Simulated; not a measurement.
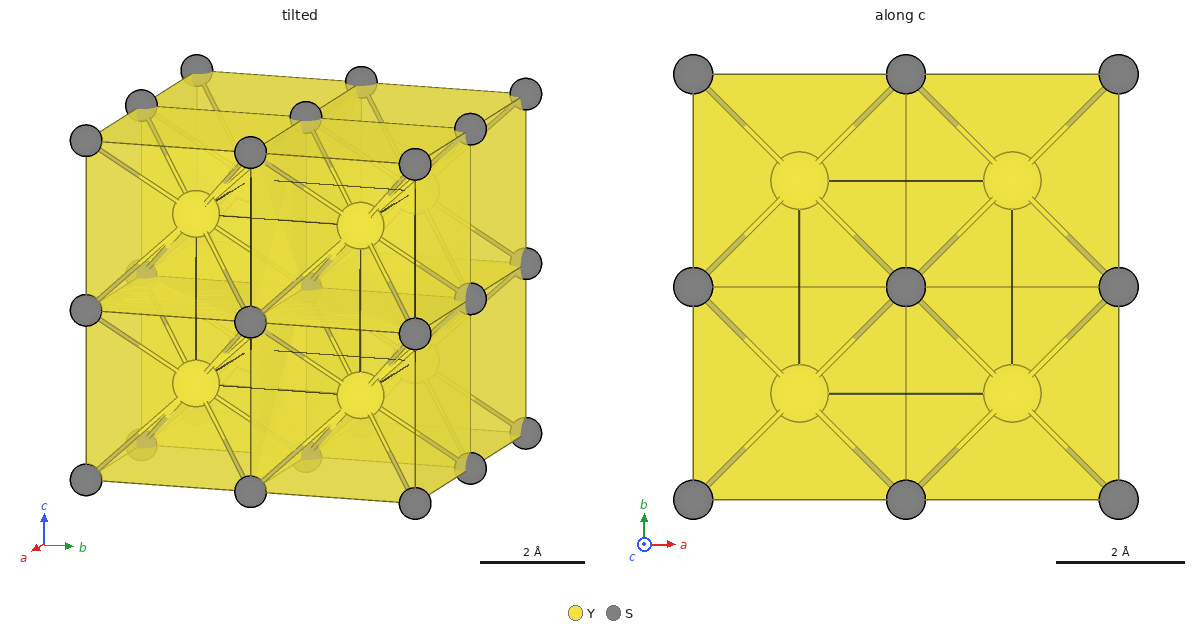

View slightly off an axis and along the c axis, drawn as a polyhedral model. The wireframe shows the simulation cell. Some atoms of the next cells are drawn as well.

Full input:
```yaml
crystal:
  lattice:
    - [3.3452049711, 0.0, 0.0]
    - [0.0, 3.3452049711, 0.0]
    - [0.0, 0.0, 3.3452049711]
  atoms:
    - { symbol: "Y", position: [0.0, 0.0, 0.0] }
    - { symbol: S, position: [0.5, 0.5, 0.5] }
basis:
  ecutwfc: 420
  ecutrho_ratio: 4
kpoints:
  mp_grid: { grid: [10, 10, 10] }
hamiltonian:
  xc: pbe
scf:
  occupations: { method: gaussian, width: 0.05 }
output:
  forces: true
  stress: true
  eigenvalues: true
```
Run as:
```sh
dft run input.yaml --threads 2 --pin off --max-ram 2662MiB --backend cpu --events-out ev --progress --plain --runs-dir out
```

Results below were computed with DFT PBE, scalar-relativistic, plane waves, PAW; the settings were a 420 eV plane-wave basis, Brillouin-zone sampling on a 10×10×10 mesh, Gaussian smearing of 0.05 eV, no spin polarisation.

What is the electronic character?

No gap: in this calculation bands cross the Fermi level.

Under what pressure is the structure?

The computed pressure is 5.6 GPa (compressed: it would expand).

The structure was taken from a structure type filled with these elements by a generator (whether the compound takes this form wasn't checked). The cell was then strained or its atoms displaced on purpose. It went into a calculation with the program.

At this level of theory the cell isn't at rest (compressed, at 6 GPa), so its distances can differ from those at equilibrium, the more so the softer the solid.

Timing: the PBE single point behind this (2 atoms in its input) took 0.7 s on 2 threads of Arm Neoverse V2, with a peak memory of 0.3 GiB. The host was shared with other jobs. The program was a development build.
